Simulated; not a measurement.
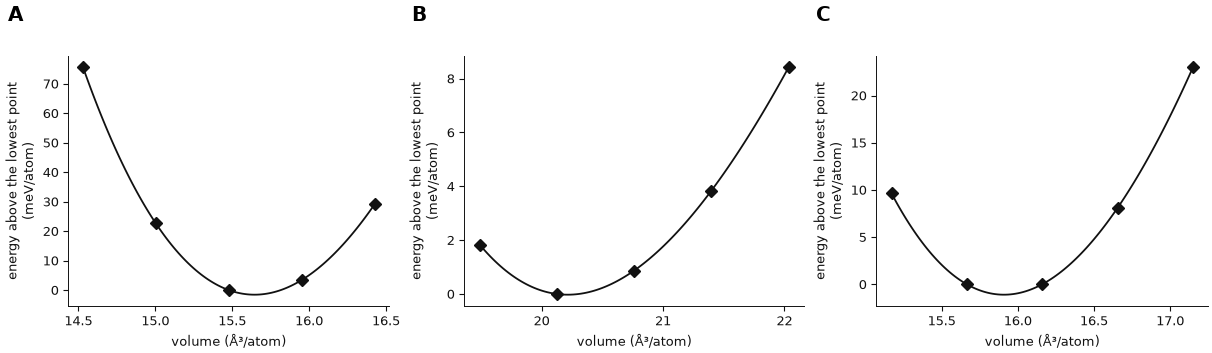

Each panel shows the energy above the lowest point against volume for one of these solids: Al, Fm-3m (No. 225); CsO₂, Fm-3m (No. 225); Mo, Im-3m (No. 229).

Calculation (development build): equation of state of a cubic crystal from periodic Kohn-Sham density functional theory without spin, third-order Birch-Murnaghan fit to the free energies; pressure corrected for the finite basis. Level: r2SCAN.

Match the panels to the solids.

A is Mo (energy above the lowest point from 0.0 meV/atom to 75.6 meV/atom, V0 15.64 Å³/atom, B0 274 GPa); B is CsO₂ (energy above the lowest point from 0.00 meV/atom to 8.42 meV/atom, V0 20.21 Å³/atom, B0 20.8 GPa); C is Al (energy above the lowest point from 0.0 meV/atom to 23.0 meV/atom, V0 15.91 Å³/atom, B0 91.9 GPa).

For Al, limits of the calculation: modest k-mesh, values are not fully converged in k; pseudopotentials made with PBE, not this functional.

For CsO₂, limits of the calculation: cubic model structure, not the ambient form; modest k-mesh, values are not fully converged in k; no spin polarisation, a magnetic state may lie lower.

For Mo, limits of the calculation: modest k-mesh, values are not fully converged in k; pseudopotentials made with PBE, not this functional.
